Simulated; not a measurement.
Geometry relaxation of ThGe$_{2}$Pd$_{2}$ (part 1 of 2)

The run: geometry relaxation of ThGe$_{2}$Pd$_{2}$ (5 atoms in the cell). Method and program: DFT PBE, scalar-relativistic, plane waves, PAW, no spin polarisation.

It belongs to a series of runs on one base structure; here: volume × 1.040. Figures and captions count atoms from 1; the log counts them from 0 in places.

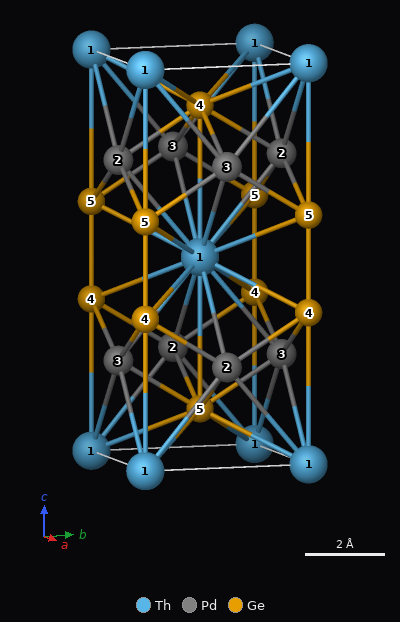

Figure 1. The input geometry (ball-and-stick view of the cell 2 times as large as that of the calculation, set on its symmetry axes, seen slightly off an axis; atoms are numbered from 1 in the order of the input).

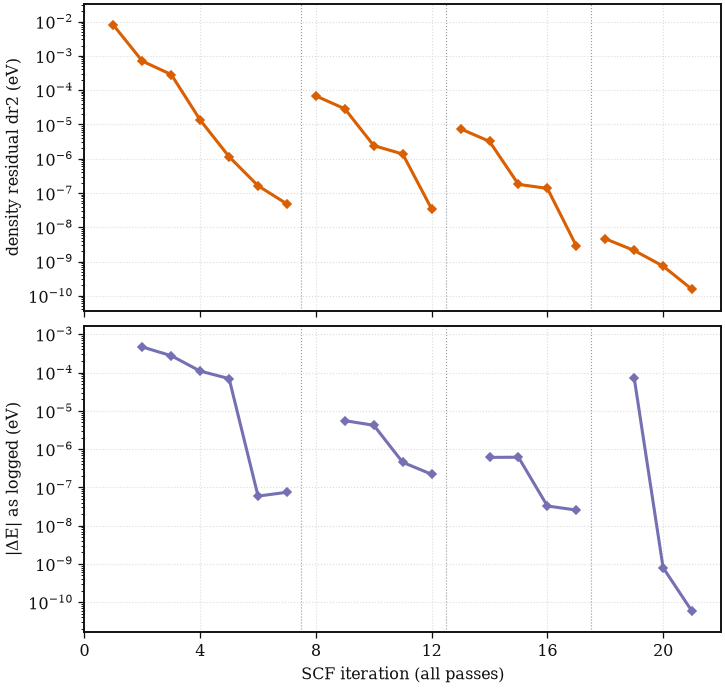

Figure 2. Convergence of the self-consistent field: density residual dr2 and size of the energy change against the SCF iteration. The dotted lines part the SCF passes of the relaxation: geometry steps, rejected trials and re-solves on a re-selected basis. The passes take 7, 5, 5 and 4 iterations.

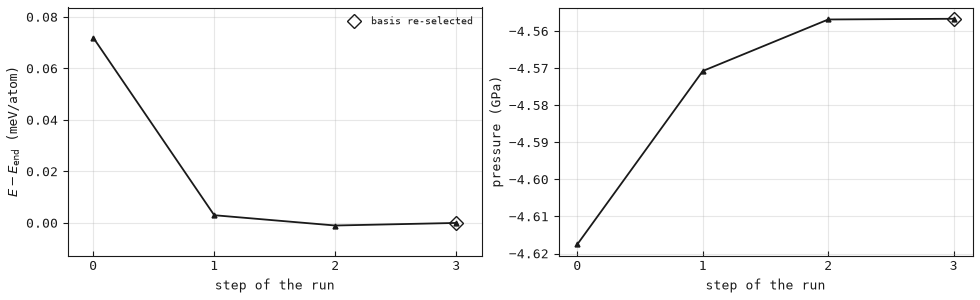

Figure 3. Progress of the relaxation, step by step (the first geometry is step 0 here and step 1 in the log). The largest moves relative to the cell, 0.006 Å, are those of Ge4 and Ge5. Th and Pd stay in place. Distances before and after: Th1–Ge4 3.914 → 3.902 Å, Ge4–Ge5 2.515 → 2.522 Å. The space group stays I4/mmm (No. 139). Over 2 geometry steps the energy falls by 0.1 meV per atom. Largest force component: 0.062 eV/Å at the start, under 0.0001 eV/Å at the end. Pressure: −4.62 GPa at the start and −4.56 GPa at the end. A last SCF at the same geometry on a re-selected plane-wave basis shifts the energy by +0.0 meV per atom. (Atoms are counted from 1 in the order of the input.)

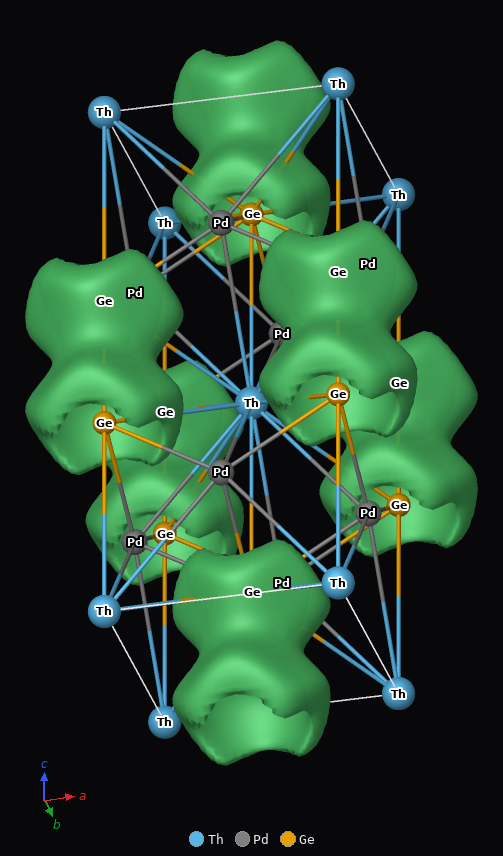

Figure 4. Isosurface of the electron localisation function at 0.45 (green), seen at an oblique angle. Core shells and regions of very low density are left out. Sticks mark near contacts. The outline is the cell set on symmetry axes. Profiles from the grid: Ge–Ge (2.52 Å): the ELF is about 0.60 at the midpoint (no localised pair between them). Ge–Pd (2.57 Å): the ELF is about 0.30 at the midpoint (no shared electron pair). The fields are those of the smooth PAW valence density.

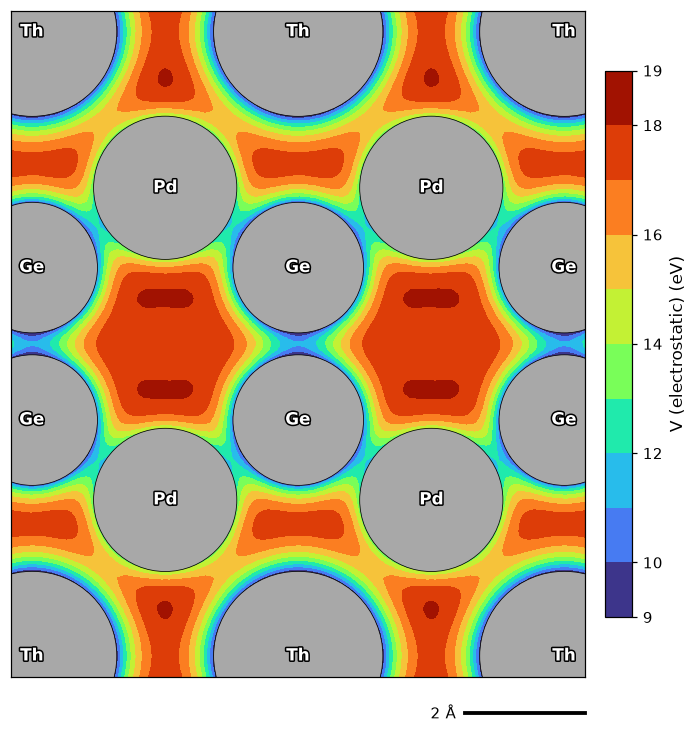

Figure 5. Electrostatic potential energy of an electron on the (010) plane of the conventional cell. Grey discs, where drawn, cover atomic cores. Outside the cores the potential energy rises away from the atoms and is highest about 1.8 Å from the nearest atoms; outside the discs it spans about 9 eV, and its zero is arbitrary.

The input that produced these results follows, with the program's output.

Input:
```yaml
crystal:
  lattice:
    - [-2.19891603, 2.19891603, 5.1718261745]
    - [2.19891603, -2.19891603, 5.1718261745]
    - [2.19891603, 2.19891603, -5.1718261745]
  atoms:
    - { symbol: Th, position: [0.0, 0.0, 0.0] }
    - { symbol: Pd, position: [0.75, 0.25, 0.5] }
    - { symbol: Pd, position: [0.25, 0.75, 0.5] }
    - { symbol: Ge, position: [0.3784192762, 0.3784192762, 0.0] }
    - { symbol: Ge, position: [0.6215807238, 0.6215807238, 0.0] }
basis:
  ecutwfc: 420
  ecutrho_ratio: 4
kpoints:
  mp_grid: { grid: [10, 10, 10] }
hamiltonian:
  xc: pbe
scf:
  occupations: { method: gaussian, width: 0.05 }
output:
  forces: true
  stress: true
  eigenvalues: true
  write_density: true
  write_potential: true
  elf: true
  volumetric_format: npy
relax:
  f_tol: 0.01
  max_steps: 40
  cell: { stress_tol: 0.1, fix: [volume] }
```

Command:
```bash
dft run input.yaml --threads 4 --pin off --max-ram 8192MiB --backend cpu --events-out ev --progress --plain --runs-dir out
```

What the program printed:
```
Engine: dft, aarch64-unknown-linux-gnu
Pseudopotentials: kind: paw
Pseudopotential: Th, paw, valence charge 12, recommended cutoff 420 eV (normal), Th.paw
Pseudopotential: Pd, paw, valence charge 18, recommended cutoff 420 eV (normal), Pd.paw
Pseudopotential: Ge, paw, valence charge 14, recommended cutoff 420 eV (normal), Ge.paw
Functional definition: PBE
  parameter kappa = 0.804
  parameter beta = 0.06672455060314922
  exchange = pbe_x(kappa = kappa, mu = beta*pi^2/3)
  correlation = pbe_c(beta = beta)
Crystal: 5 atoms, lattice volume = 100.028 Å³
Basis set: ecut = 420 eV, 1977 PW (Γ), exchange–correlation on 90×90×90 points (8 copies of the dense FFT grid, shifted against one another)
Bands: 46, of which v1, the nominal top of the filled ones, is band 38 counted from 1 (37 counted from 0)
Symmetry: 16 space group operations
Space group: I4/mmm (ITA 139), of the structure as read, at distance tolerance 4.6e-5 Å
k-points: 102 of 1000
Non-local potential: Th, projectors of the file, l = 0: 3, l = 1: 2, l = 2: 2, l = 3: 3
Non-local potential: Pd, projectors of the file, l = 0: 2, l = 1: 2, l = 2: 2, l = 3: 1
Non-local potential: Ge, projectors of the file, l = 0: 2, l = 1: 2, l = 2: 3, l = 3: 1
PAW form: soft (Blöchl's): semilocal exchange-correlation on the pseudo side does not see the compensation charge
PAW one-centre angular grid: Th, 590 points (default); XC on 64 Gauss nodes
PAW one-centre angular grid: Pd, 590 points (default); XC on 64 Gauss nodes
PAW one-centre angular grid: Ge, 590 points (default); XC on 64 Gauss nodes
Initial density: superposition of atomic densities (neutral atoms: chi_scale 0, normalization atom), corrected by the library's trained network
Initial wavefunctions: pseudopotential atomic-orbital guess
Functional: x = pbe(κ = 0.804, μ = 0.2195149727645171), c = pbe(β = 0.06672455060314922)
SCF iter   1: F=—  HF=-35773.313422 eV  |F-HF|=—  |Δ(HF+E_count)|=         —  Δρ=2.58e-3  dr2=7.90e-3  ethr=1.77e-3  ⟨swp⟩=5.6  Hψ=15979  notcnv=0
preconditioner: auto → Kerker (q_TF=auto, 2.606 Å⁻¹)  [metal: Δε(μ)=0.009 eV  Ē_g=13.854 eV  σ=0.050 eV  W_gap=0.10  n_scr=32 (ndim 8)  ℏωp=28.3 eV  f_vac=0.000  D(μ)=2.04/eV (n_scr^D=10)]
SCF iter   2: F=—  HF=-35773.313887 eV  |F-HF|=—  |Δ(HF+E_count)|=   4.65e-4  Δρ=1.28e-3  dr2=7.01e-4  ethr=1.04e-5  ⟨swp⟩=2.0  Hψ=6765  notcnv=0  defer=46
SCF iter   3: F=—  HF=-35773.314162 eV  |F-HF|=—  |Δ(HF+E_count)|=   2.75e-4  Δρ=6.64e-4  dr2=2.85e-4  ethr=9.22e-7  ⟨swp⟩=2.5  Hψ=7148  notcnv=0  defer=46
SCF iter   4: F=—  HF=-35773.314271 eV  |F-HF|=—  |Δ(HF+E_count)|=   1.09e-4  Δρ=1.10e-4  dr2=1.34e-5  ethr=3.75e-7  ⟨swp⟩=2.0  Hψ=6064  notcnv=0  defer=46
SCF iter   5: F=—  HF=-35773.314340 eV  |F-HF|=—  |Δ(HF+E_count)|=   6.93e-5  Δρ=3.02e-5  dr2=1.14e-6  ethr=1.77e-8  ⟨swp⟩=2.0  Hψ=6046  notcnv=0  defer=46
SCF iter   6: F=—  HF=-35773.314340 eV  |F-HF|=—  |Δ(HF+E_count)|=   5.93e-8  Δρ=1.06e-5  dr2=1.62e-7  ethr=1.50e-9  ⟨swp⟩=2.0  Hψ=7380  notcnv=0  defer=46
SCF iter   7: F=-35773.314340 eV  HF=-35773.314340 eV  |F-HF|=4.88e-8  |Δ(HF+E_count)|=   7.46e-8  Δρ=4.54e-6  dr2=4.77e-8  ethr=1.32e-10  ⟨swp⟩=11.5  Hψ=30234  notcnv=0
SCF 1 converged in 7 iterations: F = -35773.314340 eV  dr2 = 4.77e-8
  greatest PAW one-centre occupation: 0.999 electrons in one spin orbital (limit 2), on the Pd atom at site 2 (counted from 0), in its partial waves of l = 0
relax step   1: F+E_penalty+E_count = -35773.31433989 eV  Δ(F+E_penalty+E_count) = +0.000e0 eV  max|allowed force component| = 6.186e-2 eV/Å  Δτ_max = 0.0000 Å  P = -4.618 GPa  Ω = 100.028 Å³  fix = [volume]  reactions: volume -4.618 GPa  (7 SCF iters, dr2 threshold 1.00e-7 eV, accepted)
Initial density: handed on by an earlier stage of this run
Initial wavefunctions: those handed on with the density
iter 1 solved again at ethr=1.14e-7 eV; its pass at ethr=3.10e-3 eV (dr2=8.63e-5 eV) is discarded
SCF iter   1: F=—  HF=-35773.314696 eV  |F-HF|=—  |Δ(HF+E_count)|=         —  Δρ=3.46e-4  dr2=6.76e-5  ethr=1.14e-7  ⟨swp⟩=2.0  Hψ=19258  notcnv=0
preconditioner: auto → Kerker (q_TF=auto, 2.606 Å⁻¹)  [metal: Δε(μ)=0.010 eV  Ē_g=13.840 eV  σ=0.050 eV  W_gap=0.11  n_scr=32 (ndim 8)  ℏωp=28.3 eV  f_vac=0.000  D(μ)=2.04/eV (n_scr^D=10)]
SCF iter   2: F=—  HF=-35773.314690 eV  |F-HF|=—  |Δ(HF+E_count)|=   5.53e-6  Δρ=1.87e-4  dr2=2.85e-5  ethr=8.89e-8  ⟨swp⟩=1.0  Hψ=4692  notcnv=0
SCF iter   3: F=—  HF=-35773.314686 eV  |F-HF|=—  |Δ(HF+E_count)|=   4.19e-6  Δρ=4.57e-5  dr2=2.40e-6  ethr=3.75e-8  ⟨swp⟩=2.0  Hψ=6220  notcnv=0
SCF iter   4: F=—  HF=-35773.314686 eV  |F-HF|=—  |Δ(HF+E_count)|=   4.52e-7  Δρ=2.57e-5  dr2=1.37e-6  ethr=3.16e-9  ⟨swp⟩=2.0  Hψ=8365  notcnv=0
SCF iter   5: F=-35773.314685 eV  HF=-35773.314685 eV  |F-HF|=6.06e-9  |Δ(HF+E_count)|=   2.20e-7  Δρ=6.39e-6  dr2=3.41e-8  ethr=3.15e-10  ⟨swp⟩=7.0  Hψ=31326  notcnv=0
SCF 2 converged in 5 iterations: F = -35773.314685 eV  dr2 = 3.41e-8
relax step   2: F+E_penalty+E_count = -35773.31468548 eV  Δ(F+E_penalty+E_count) = -3.456e-4 eV  max|allowed force component| = 1.332e-2 eV/Å  Δτ_max = 0.0044 Å  P = -4.571 GPa  Ω = 100.028 Å³  energy of the carried Pulay correction = +1.608e-17 eV  fix = [volume]  reactions: volume -4.571 GPa  (5 SCF iters, dr2 threshold 2.39e-7 eV, accepted)
iter 1 solved again at ethr=1.31e-8 eV; its pass at ethr=3.10e-3 eV (dr2=9.92e-6 eV) is discarded
```

Timing: the PBE fixed-volume relaxation behind this (5 atoms in its input) took 28 s (wall time) on 4 threads of Arm Neoverse V1, with a peak memory of 0.76 GiB. The host was shared, and the program was a development build.
